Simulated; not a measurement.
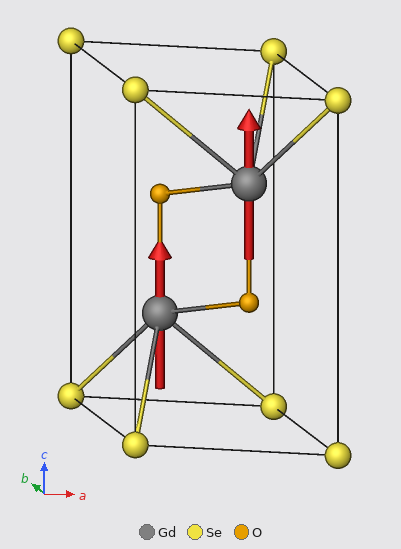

Drawn in the ball-and-stick manner and seen slightly off an axis. Lines trace the edges of the simulation cell. Arrows are the site magnetic moments above 0.25 μB (those induced on non-metal atoms are left out); longer means larger, in their computed directions (spin part only); red points roughly along the largest moment (counted as +), blue roughly against it and purple across it.

This is the state reached for Gd2SeO2. Method used: unnamed code, DFT PBE, spin-orbit coupling, plane waves, PAW. It ran with cutoff 420 eV, an 8×8×4 mesh of k-points, Gaussian smearing of 0.05 eV, spinor wavefunctions.

Read the magnetic state from the picture.

Answer. Ferromagnetic (within this cell). Site moments: 2 Gd +6.6 μB. The net spin moment of the whole cell is 13.9 μB, including what lies between the atoms and on sites without an arrow.

The structure was taken from a structure type known for this compound. Earlier steps of the study may have refined or changed the cell and positions. It went into a calculation with the program.

The run behind this (5 atoms in its input, 2 SCF iterations) took 3.5 min (wall time) on 4 threads of Arm Neoverse V1, with a peak memory of 1.8 GiB. The host was shared with other jobs. The program was a development build.
